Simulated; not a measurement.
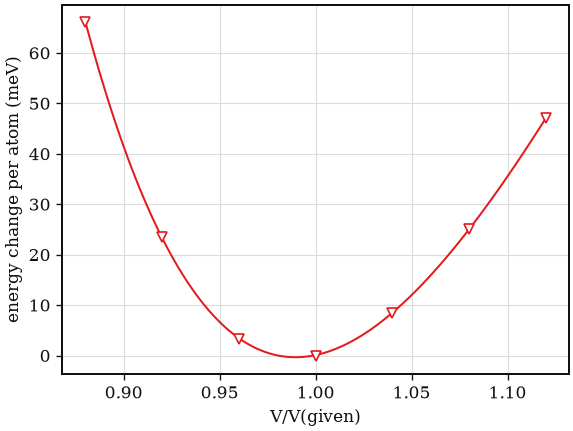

The picture above shows the energy change per atom against V/V(given).

How it was computed, with an electronic-structure code: plane-wave DFT, scalar-relativistic PAW made under PBE with cores redone for the functional, no dispersion; the given relaxed cell is scaled uniformly, energy at zero smearing counts from the unscaled cell, pressure at the given Fermi-Dirac smearing is positive in compression. Level: BLYP, no spin polarisation.

> For which of these solids was it computed?
A. La, Fd-3m (No. 227), 40.7 Å³/atom
B. Ba, P6/mmm (No. 191), 67.2 Å³/atom
C. Rh, Fd-3m (No. 227), 22.1 Å³/atom

A, La: energy change per atom from 0.00 meV to 66.14 meV, V0 40.28 Å³/atom, B0 31.1 GPa. The others give: Ba, energy change per atom from 0.00 meV to 28.24 meV, V0 67.17 Å³/atom, B0 7.83 GPa; Rh, energy change per atom from 0 meV to 132 meV, V0 22.05 Å³/atom, B0 109 GPa.

Run times: 21 timed runs behind this (BLYP equation of state; inputs of 2 to 3 atoms) took 1.2 to 8.3 s of wall time each (median 2.2 s), on 2 threads of Arm Neoverse V1. The hosts were shared, and the program was a development build.
